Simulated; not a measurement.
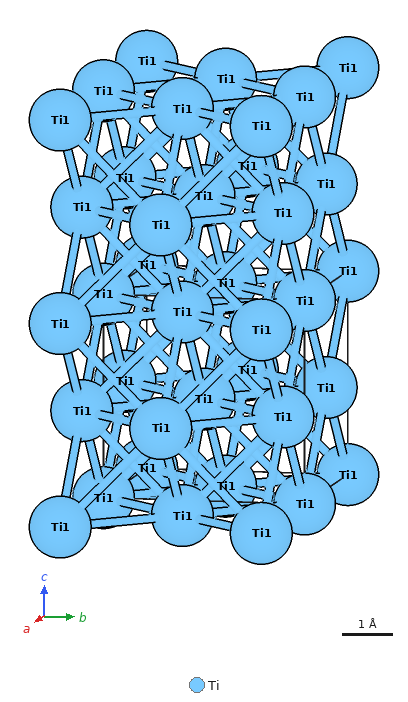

**Figure 1.** The structure (ball-and-stick view of the cell 4 times as large as that of the calculation, set on its symmetry axes, repeated 2 × 1 × 2, seen slightly off an axis; atoms are numbered from 1 in the order of the input). Near neighbours in the crystal (not all of them lie inside the picture): Ti has 12 Ti at 2.92 Å.

## Ti: a changed input and its effect

System: Ti (Fm-3m, 1 atom in the cell).
Method of run A: DFT PBE, scalar-relativistic, plane waves, PAW, no spin polarisation.

The structure was made by a generator; it need not be a known phase. Text and figures count atoms from 1; the logs count them from 0 in places.

### Input, run A
```yaml
crystal:
  lattice:
    - [0.0, 2.0666285835, 2.0666285835]
    - [2.0666285835, 0.0, 2.0666285835]
    - [2.0666285835, 2.0666285835, 0.0]
  atoms:
    - { symbol: Ti, position: [0.0, 0.0, 0.0] }
basis:
  ecutwfc: 600
  ecutrho_ratio: 5
kpoints:
  mp_grid: { grid: [8, 8, 8] }
hamiltonian:
  xc: pbe
scf:
  occupations: { method: gaussian, width: 0.05 }
output:
  forces: true
  stress: true
  eigenvalues: true
```

Hardware: 4 threads of an Arm (aarch64) CPU, shared host.

### Output, shortened to warnings, some set-up lines, iterations and results (run A)
```
Basis set: ecut = 600 eV, 609 PW (Γ), exchange–correlation on 54×54×54 points (8 copies of the dense FFT grid, shifted against one another)
Symmetry: 48 space group operations
k-points: 29 of 512
Initial density: superposition of atomic densities (neutral atoms: chi_scale 0, normalization atom), corrected by the library's trained network
[...]
SCF iter   1: F=—  HF=-2499.606096 eV  |F-HF|=—  |Δ(HF+E_count)|=         —  Δρ=3.53e-3  dr2=1.44e-3  ethr=1.77e-3  ⟨swp⟩=4.4  Hψ=1545  notcnv=0
SCF iter   2: F=—  HF=-2499.605858 eV  |F-HF|=—  |Δ(HF+E_count)|=   2.38e-4  Δρ=1.73e-3  dr2=2.24e-4  ethr=1.20e-5  ⟨swp⟩=2.4  Hψ=628  notcnv=0  defer=4
SCF iter   3: F=—  HF=-2499.605919 eV  |F-HF|=—  |Δ(HF+E_count)|=   6.12e-5  Δρ=7.10e-4  dr2=4.54e-5  ethr=1.86e-6  ⟨swp⟩=2.4  Hψ=393  notcnv=0  defer=4
SCF iter   4: F=—  HF=-2499.605933 eV  |F-HF|=—  |Δ(HF+E_count)|=   1.32e-5  Δρ=4.91e-5  dr2=1.46e-7  ethr=3.78e-7  ⟨swp⟩=2.0  Hψ=345  notcnv=0  defer=4
SCF iter   5: F=-2499.605933 eV  HF=-2499.605933 eV  |F-HF|=2.40e-10  |Δ(HF+E_count)|=   2.32e-7  Δρ=6.07e-6  dr2=3.86e-9  ethr=1.21e-9  ⟨swp⟩=2.3  Hψ=424  notcnv=0  defer=4
SCF iter   6: F=-2499.605933 eV  HF=-2499.605933 eV  |F-HF|=1.06e-10  |Δ(HF+E_count)|=  7.73e-11  Δρ=2.18e-6  dr2=4.07e-10  ethr=3.22e-11  ⟨swp⟩=2.0  Hψ=806  notcnv=0
SCF 1 converged in 6 iterations: F = -2499.605933 eV  dr2 = 4.07e-10
SCF converged after 6 iterations
Free energy (F): -2499.605933 eV
Harris-Foulkes:  -2499.605933 eV  (|F-HF|=1.06e-10)
Internal energy: -2499.604525 eV  (E = F + TS)
E sigma→0 (E₀):  -2499.605229 eV
Entropy (-TS):   -0.001408 eV (-1.408 meV/atom)
Fermi energy:    13.064472 eV
--- Per-component energies (eV) ---
  E_band       = -160.565896
  E_kinetic    = 272.022470
  E_local      = -821.491746  (includes V_loc(G=0)·N_el)
  E_nonlocal   = 8.089979
  E_hartree    = 336.681569
  E_xc         = -97.300672
  E_vxc        = -121.712612  (∫ρ·V_xc dr)
  E_paw        = -1047.552358  (= ΣΔE_a)
  E_vpaw       = -170.837537  (= ΣTr[D̂ρ^β])
  E_aug_tail   = -0.000001  (compensation charges beyond the density's cutoff)
  E_ewald      = -1150.053765
  E_smearing   = -0.001408  (= −TS)
  E_closure    = -0.000000  (closes the sum)
  Σ components = -2499.605933   (vs F -2499.605933, Δ=0.00e0)
--- Forces (eV/Å), atoms counted from 1 ---
  atom   1  Ti     0.00000000     0.00000000     0.00000000
  max |Σ_I F_I| component: 2.05e-32 eV/Å
--- Stress (GPa, compression-positive) ---
       -1.660181      -0.000000       0.000000
       -0.000000      -1.660181       0.000000
        0.000000       0.000000      -1.660181
  P = ⅓ Tr σ = -1.6602 GPa (-16.602 kbar)
```

For run B the input was changed thus:
```diff
-    - [0.0, 2.0666285835, 2.0666285835]
-    - [2.0666285835, 0.0, 2.0666285835]
-    - [2.0666285835, 2.0666285835, 0.0]
+    - [0.0, 2.0589758862, 2.0589758862]
+    - [2.0589758862, 0.0, 2.0589758862]
+    - [2.0589758862, 2.0589758862, 0.0]
```

Predict how the results change.

With the same functional and potentials, run B lies 1.3 meV per atom lower. The pressure goes from −1.66 to −0.51 GPa. The volume per atom goes from 17.65 to 17.46 Å³. The cell is scaled evenly with the atoms at fixed fractional positions, so −ΔP/Δ ln V estimates the bulk modulus midway between the two volumes: about 100 GPa. The number of SCF iterations is the same. The plane waves at Γ go from 609 to 561.

### Output, shortened to warnings, some set-up lines, iterations and results (run B)
```
Basis set: ecut = 600 eV, 561 PW (Γ), exchange–correlation on 54×54×54 points (8 copies of the dense FFT grid, shifted against one another)
Symmetry: 48 space group operations
k-points: 29 of 512
Initial density: superposition of atomic densities (neutral atoms: chi_scale 0, normalization atom), corrected by the library's trained network
[...]
SCF iter   1: F=—  HF=-2499.607371 eV  |F-HF|=—  |Δ(HF+E_count)|=         —  Δρ=3.67e-3  dr2=1.43e-3  ethr=1.77e-3  ⟨swp⟩=4.4  Hψ=1541  notcnv=0
SCF iter   2: F=—  HF=-2499.607180 eV  |F-HF|=—  |Δ(HF+E_count)|=   1.91e-4  Δρ=1.81e-3  dr2=2.34e-4  ethr=1.19e-5  ⟨swp⟩=2.0  Hψ=574  notcnv=0  defer=4
SCF iter   3: F=—  HF=-2499.607255 eV  |F-HF|=—  |Δ(HF+E_count)|=   7.49e-5  Δρ=6.80e-4  dr2=4.85e-5  ethr=1.95e-6  ⟨swp⟩=2.6  Hψ=416  notcnv=0  defer=4
SCF iter   4: F=—  HF=-2499.607261 eV  |F-HF|=—  |Δ(HF+E_count)|=   5.91e-6  Δρ=5.60e-5  dr2=2.12e-7  ethr=4.04e-7  ⟨swp⟩=2.2  Hψ=369  notcnv=0  defer=4
SCF iter   5: F=-2499.607261 eV  HF=-2499.607261 eV  |F-HF|=7.16e-9  |Δ(HF+E_count)|=   2.63e-7  Δρ=8.62e-6  dr2=1.22e-8  ethr=1.76e-9  ⟨swp⟩=2.3  Hψ=421  notcnv=0  defer=4
SCF iter   6: F=-2499.607261 eV  HF=-2499.607261 eV  |F-HF|=5.78e-11  |Δ(HF+E_count)|=   2.15e-9  Δρ=2.15e-6  dr2=4.40e-10  ethr=1.02e-10  ⟨swp⟩=1.9  Hψ=937  notcnv=0
SCF 1 converged in 6 iterations: F = -2499.607261 eV  dr2 = 4.40e-10
SCF converged after 6 iterations
Free energy (F): -2499.607261 eV
Harris-Foulkes:  -2499.607261 eV  (|F-HF|=5.78e-11)
Internal energy: -2499.605947 eV  (E = F + TS)
E sigma→0 (E₀):  -2499.606604 eV
Entropy (-TS):   -0.001314 eV (-1.314 meV/atom)
Fermi energy:    13.238367 eV
--- Per-component energies (eV) ---
  E_band       = -158.340978
  E_kinetic    = 272.317289
  E_local      = -815.410914  (includes V_loc(G=0)·N_el)
  E_nonlocal   = 8.112929
  E_hartree    = 334.697402
  E_xc         = -97.396476
  E_vxc        = -121.842868  (∫ρ·V_xc dr)
  E_paw        = -1047.597948  (= ΣΔE_a)
  E_vpaw       = -170.912744  (= ΣTr[D̂ρ^β])
  E_aug_tail   = -0.000002  (compensation charges beyond the density's cutoff)
  E_ewald      = -1154.328227
  E_smearing   = -0.001314  (= −TS)
  E_closure    = -0.000000  (closes the sum)
  Σ components = -2499.607261   (vs F -2499.607261, Δ=0.00e0)
--- Forces (eV/Å), atoms counted from 1 ---
  atom   1  Ti    -0.00000000     0.00000000     0.00000000
  max |Σ_I F_I| component: 5.14e-32 eV/Å
--- Stress (GPa, compression-positive) ---
       -0.508911      -0.000000      -0.000000
        0.000000      -0.508911       0.000000
       -0.000000       0.000000      -0.508911
  P = ⅓ Tr σ = -0.5089 GPa (-5.089 kbar)
```

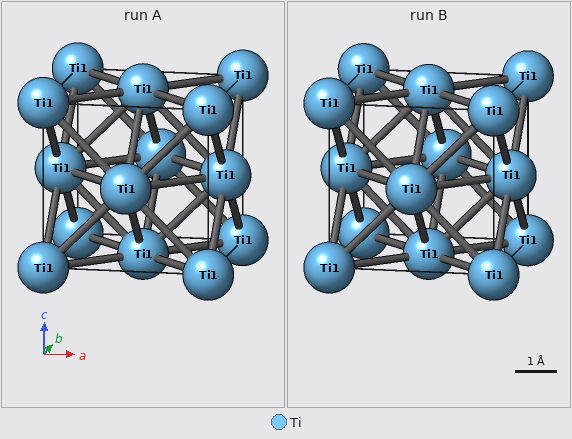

**Figure 2.** The two input geometries at one scale (ball-and-stick view of the cell 4 times as large as that of the calculation, set on its symmetry axes, seen slightly off an axis). No atom moves by more than 0.005 Å relative to the cell. The volume changes by −1.1 %, with a = b = c 4.133 → 4.118 Å (−0.4 %). Among the contacts that change: Ti1–Ti1 2.923 → 2.912 Å.

### The two runs side by side

```tsv
quantity	run A	run B
outcome	converged	converged
free energy per atom (eV)	−2499.6059	−2499.6073
energy per atom, smearing taken to zero (eV)	−2499.6052	−2499.6066
gap on the mesh (eV)	0.00	0.00
pressure (GPa)	−1.66	−0.51
volume per atom (Å³)	17.65	17.46
largest force (eV/Å)	0.000	0.000
SCF iterations	6	6
irreducible k-points	29	29
plane waves at Γ	609	561
```

Run times: of two timed runs behind this (PBE single point), the shorter took 0.34 s of wall time and the longer 0.36 s, on 4 threads (processor not recorded). The program was a development build.
